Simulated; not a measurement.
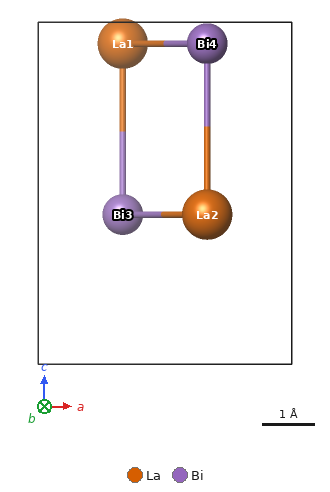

Fig. 1: The input geometry of run A (ball-and-stick view of the cell of the calculation, along the b axis; atoms are numbered from 1 in the order of the input).

**Two runs on LaBi**

System: LaBi (P6₃/mmc, 4 atoms in the cell).
Method of run A: DFT, PBE, plane waves, PAW, no spin polarisation.

The structure was built on a prototype by a generator. The geometry comes from this level: r2SCAN (a point of a series of strains). Text and figures count atoms from 1; the logs count them from 0 in places.

Input file, run A:
```yaml
crystal:
  lattice:
    - [5.7034150006, 0.0, 0.0]
    - [-2.8517075003, 4.9393022789, 0.0]
    - [0.0, 0.0, 6.6684596561]
  atoms:
    - { symbol: La, position: [0.3333333333, 0.6666666667, -0.0625] }
    - { symbol: La, position: [0.6666666667, 0.3333333333, 0.4375] }
    - { symbol: Bi, position: [0.3333333333, 0.6666666667, 0.4375] }
    - { symbol: Bi, position: [0.6666666667, 0.3333333333, 0.9375] }
kpoints:
  mp_grid: { grid: [6, 6, 4] }
  band_path:
    path:
      - [0.0, 0.0, 0.0]
      - [0.5, 0.0, 0.0]
      - [0.3333333333, 0.3333333333, 0.0]
      - [0.0, 0.0, 0.5]
      - [0.5, 0.0, 0.5]
      - [0.3333333333, 0.3333333333, 0.5]
    npoints: 1
hamiltonian:
  xc: pbe
scf:
  occupations: { method: fermi_dirac, width: 0.02 }
  n_extra_bands: 5
output:
  forces: true
  stress: true
  eigenvalues: true
```

Hardware: 4 threads of an Arm (aarch64) CPU, shared host.

Output, shortened to warnings, some set-up lines, iterations and results (run A):
```
Basis set: ecut = 420 eV, 3707 PW (Γ), exchange–correlation on 80×80×90 points (8 copies of the dense FFT grid, shifted against one another)
Symmetry: 24 space group operations
k-points: 21 of 144
Initial density: superposition of atomic densities (neutral atoms: chi_scale 0, normalization atom), corrected by the library's trained network
[...]
SCF iter   1: F=—  HF=-37296.551520 eV  |F-HF|=—  |Δ(HF+E_count)|=         —  Δρ=2.04e-3  dr2=1.21e-2  ethr=1.77e-3  ⟨swp⟩=7.9  Hψ=3013  notcnv=0
SCF iter   2: F=—  HF=-37296.550980 eV  |F-HF|=—  |Δ(HF+E_count)|=   5.40e-4  Δρ=1.12e-3  dr2=4.80e-3  ethr=2.33e-5  ⟨swp⟩=5.0  Hψ=1666  notcnv=0  defer=10
SCF iter   3: F=—  HF=-37296.551038 eV  |F-HF|=—  |Δ(HF+E_count)|=   5.82e-5  Δρ=2.27e-4  dr2=2.94e-4  ethr=9.24e-6  ⟨swp⟩=3.9  Hψ=1052  notcnv=0  defer=11
SCF iter   4: F=—  HF=-37296.551193 eV  |F-HF|=—  |Δ(HF+E_count)|=   1.55e-4  Δρ=1.18e-4  dr2=7.59e-5  ethr=5.65e-7  ⟨swp⟩=2.4  Hψ=1157  notcnv=0  defer=10
SCF iter   5: F=—  HF=-37296.551259 eV  |F-HF|=—  |Δ(HF+E_count)|=   6.59e-5  Δρ=4.86e-5  dr2=1.43e-5  ethr=1.46e-7  ⟨swp⟩=2.9  Hψ=1082  notcnv=0  defer=10
SCF iter   6: F=—  HF=-37296.551286 eV  |F-HF|=—  |Δ(HF+E_count)|=   2.65e-5  Δρ=1.60e-5  dr2=6.57e-7  ethr=2.75e-8  ⟨swp⟩=2.1  Hψ=858  notcnv=0  defer=10
SCF iter   7: F=-37296.551287 eV  HF=-37296.551287 eV  |F-HF|=5.88e-8  |Δ(HF+E_count)|=   1.62e-6  Δρ=3.89e-6  dr2=3.94e-8  ethr=1.92e-10  ⟨swp⟩=15.6  Hψ=4085  notcnv=0
SCF 1 converged in 7 iterations: F = -37296.551287 eV  dr2 = 3.94e-8
NSCF: frozen V_eff on 6 k-points
SCF converged after 7 iterations
Free energy (F): -37296.551287 eV
Harris-Foulkes:  -37296.551287 eV  (|F-HF|=5.88e-8)
Internal energy: -37296.550780 eV  (E = F + TS)
E sigma→0 (E₀):  -37296.551034 eV
Entropy (-TS):   -0.000507 eV (-0.127 meV/atom)
Fermi energy:    7.158175 eV
--- Per-component energies (eV) ---
  E_band       = -458.207460
  E_kinetic    = 986.715605
  E_local      = -4868.448360  (includes V_loc(G=0)·N_el)
  E_nonlocal   = 1306.559215
  E_hartree    = 1698.563491
  E_xc         = -577.042581
  E_vxc        = -578.527975  (∫ρ·V_xc dr)
  E_paw        = -32161.560684  (= ΣΔE_a)
  E_vpaw       = -701.628006  (= ΣTr[D̂ρ^β])
  E_aug_tail   = -0.000890  (compensation charges beyond the density's cutoff)
  E_ewald      = -3681.336577
  E_smearing   = -0.000507  (= −TS)
  E_closure    = -0.000000  (closes the sum)
  Σ components = -37296.551287   (vs F -37296.551287, Δ=0.00e0)
--- Forces (eV/Å), atoms counted from 1 ---
  atom   1  La     0.00000000     0.00000000    -0.00000000
  atom   2  La     0.00000000    -0.00000000     0.00000000
  atom   3  Bi     0.00000000     0.00000000    -0.00000000
  atom   4  Bi     0.00000000     0.00000000     0.00000000
  max |Σ_I F_I| component: 0.00e0 eV/Å
--- Stress (GPa, compression-positive) ---
       -0.791975       0.000000       0.000000
       -0.000000      -0.791975       0.000000
        0.000000       0.000000      -1.341514
  P = ⅓ Tr σ = -0.9752 GPa (-9.752 kbar)
```

The input of run B differs as follows (lines with − go, lines with + come):
```diff
-  xc: pbe
+  xc: r2scan
```

What does this change do to the results?

The total energies belong to different methods, so their difference says nothing on which is more stable or more accurate. The gap on the mesh goes from 0.02 to 0.21 eV. The pressure goes from −0.98 to −1.22 GPa. The functional changes from PBE to r2SCAN. The SCF takes 8 iterations against 7. The default cutoff goes from 420 to 500 eV with the change. The plane waves at Γ go from 3707 to 4765.

Output, shortened to warnings, some set-up lines, iterations and results (run B):
```
Basis set: ecut = 500 eV, 4765 PW (Γ), exchange–correlation on 180×180×200 points (64 copies of the dense FFT grid, shifted against one another)
Symmetry: 24 space group operations
k-points: 21 of 144
Initial density: superposition of atomic densities (neutral atoms: chi_scale 0, normalization atom), corrected by the library's trained network
[...]
SCF iter   1: F=—  HF=-37355.645677 eV  |F-HF|=—  |Δ(HF+E_count)|=         —  Δρ=7.36e-3  dr2=1.99e-1  dr2_τ=1.08e-2  ethr=1.77e-3  ⟨swp⟩=8.6  Hψ=3471  notcnv=0
SCF iter   2: F=—  HF=-37355.663545 eV  |F-HF|=—  |Δ(HF+E_count)|=   1.79e-2  Δρ=2.88e-3  dr2=3.27e-2  dr2_τ=1.65e-3  ethr=3.83e-4  ⟨swp⟩=6.3  Hψ=1724  notcnv=0  defer=13
SCF iter   3: F=—  HF=-37355.658788 eV  |F-HF|=—  |Δ(HF+E_count)|=   4.76e-3  Δρ=7.34e-4  dr2=1.42e-3  dr2_τ=6.38e-5  ethr=6.28e-5  ⟨swp⟩=7.4  Hψ=1526  notcnv=0  defer=13
SCF iter   4: F=—  HF=-37355.659337 eV  |F-HF|=—  |Δ(HF+E_count)|=   5.49e-4  Δρ=2.34e-4  dr2=2.93e-4  dr2_τ=3.10e-6  ethr=2.73e-6  ⟨swp⟩=3.6  Hψ=1502  notcnv=0  defer=13
SCF iter   5: F=—  HF=-37355.659391 eV  |F-HF|=—  |Δ(HF+E_count)|=   5.37e-5  Δρ=6.02e-5  dr2=1.63e-5  dr2_τ=1.91e-7  ethr=5.64e-7  ⟨swp⟩=2.5  Hψ=1016  notcnv=0  defer=13
SCF iter   6: F=—  HF=-37355.659250 eV  |F-HF|=—  |Δ(HF+E_count)|=   1.41e-4  Δρ=2.47e-5  dr2=2.07e-6  dr2_τ=2.24e-8  ethr=3.13e-8  ⟨swp⟩=2.0  Hψ=1192  notcnv=0  defer=13
SCF iter   7: F=—  HF=-37355.659251 eV  |F-HF|=—  |Δ(HF+E_count)|=   5.06e-7  Δρ=7.82e-6  dr2=1.69e-7  dr2_τ=3.34e-9  ethr=3.98e-9  ⟨swp⟩=2.1  Hψ=1126  notcnv=0  defer=13
SCF iter   8: F=-37355.659251 eV  HF=-37355.659251 eV  |F-HF|=1.19e-8  |Δ(HF+E_count)|=   7.95e-8  Δρ=3.32e-6  dr2=3.65e-8  dr2_τ=3.21e-10  ethr=1.92e-10  ⟨swp⟩=17.8  Hψ=4439 …
SCF 1 converged in 8 iterations: F = -37355.659251 eV  dr2 = 3.65e-8
NSCF: frozen V_eff on 6 k-points
SCF converged after 8 iterations
Free energy (F): -37355.659251 eV
Harris-Foulkes:  -37355.659251 eV  (|F-HF|=1.19e-8)
Internal energy: -37355.659226 eV  (E = F + TS)
E sigma→0 (E₀):  -37355.659238 eV
Entropy (-TS):   -0.000025 eV (-0.006 meV/atom)
Fermi energy:    7.195483 eV
--- Per-component energies (eV) ---
  E_band       = -489.976921
  E_kinetic    = 984.090849
  E_local      = -4868.274316  (includes V_loc(G=0)·N_el)
  E_nonlocal   = 1305.305854
  E_hartree    = 1699.592714
  E_xc         = -541.675041
  E_vxc        = -627.745533  (∫ρ·V_xc dr)
  E_paw        = -32255.250315  (= ΣΔE_a)
  E_vpaw       = -720.396615  (= ΣTr[D̂ρ^β])
  E_aug_tail   = -0.000513  (compensation charges beyond the density's cutoff)
  E_vtau       = 37.860633  (kinetic-family band-sum trace: ∫τ·v_τ [+ j·A + Jᵃ·Aᵃ] dr)
  E_ewald      = -3681.336577
  E_core_change = 1.888119  (= ΣΔE_core)
  E_smearing   = -0.000025  (= −TS)
  E_closure    = 0.000000  (closes the sum)
  Σ components = -37355.659251   (vs F -37355.659251, Δ=0.00e0)
--- Forces (eV/Å), atoms counted from 1 ---
  atom   1  La    -0.00000000     0.00000000    -0.00000000
  atom   2  La     0.00000000    -0.00000000     0.00000000
  atom   3  Bi    -0.00000000     0.00000000    -0.00000000
  atom   4  Bi     0.00000000    -0.00000000     0.00000000
  max |Σ_I F_I| component: 1.85e-17 eV/Å
--- Stress (GPa, compression-positive) ---
       -1.116753      -0.000000       0.000000
        0.000000      -1.116753       0.000000
        0.000000       0.000000      -1.431139
  P = ⅓ Tr σ = -1.2215 GPa (-12.215 kbar)
```

The two runs side by side:

```csv
quantity,run A,run B
outcome,converged,converged
free energy per atom (eV),−9324.1378,−9338.9148
gap on the mesh (eV),0.02,0.21
pressure (GPa),−0.98,−1.22
largest force (eV/Å),0.000,0.000
SCF iterations,7,8
irreducible k-points,21,21
plane waves at Γ,3707,4765
wall time (shared host),3.2 s,8.2 s
```

For both runs: Spin–orbit coupling is left out, which matters for Bi.
